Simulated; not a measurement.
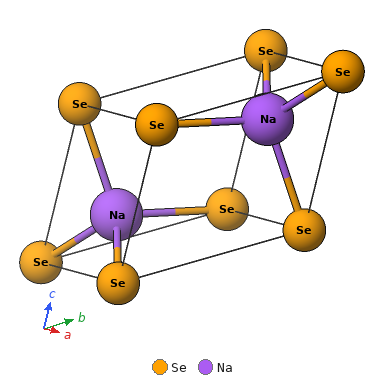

System: Na₂Se, space group Fm-3m (No. 225) (cell built by us, not taken from a database). The picture shows the cell.

Starting cell:
```
CELL_PARAMETERS angstrom
0.00000 3.39101 3.39101
3.39101 0.00000 3.39101
3.39101 3.39101 0.00000
ATOMIC_POSITIONS crystal
Se 0.00000 0.00000 0.00000
Na 0.25000 0.25000 0.25000
Na 0.75000 0.75000 0.75000
```

How it was computed, with an electronic-structure code: Born effective charges by linear response at the zone centre, in units of the proton charge, Cartesian axes of the given cell; DFT, r2SCAN, plane waves, PAW. Level: r2SCAN, no spin polarisation.

- periodic directions: 3
- potentials: PAW
- wave cutoff: 500 eV
- k mesh: 6×6×6

What does the calculation give for the mean Born effective charge of each atom? The cases: Se; Na 1; Na 2.

The largest in size is that of Se, −1.91 e, and the charges add up to 0.00 e. The charges are isotropic.

```csv
atom,mean Born effective charge (e)
Se,-1.908
Na 1,0.954
Na 2,0.954
```

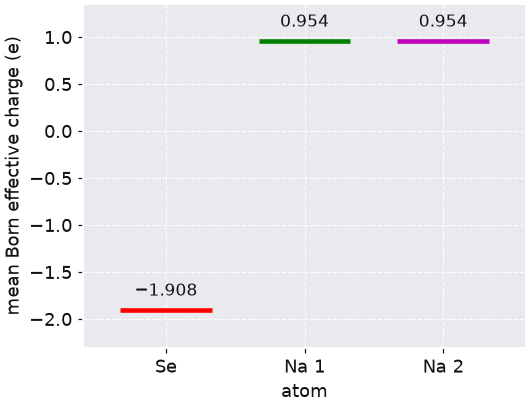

Cost: the run behind this (3 atoms in its input) took 73 s of wall time on 2 threads (processor not recorded). The program was a development build.
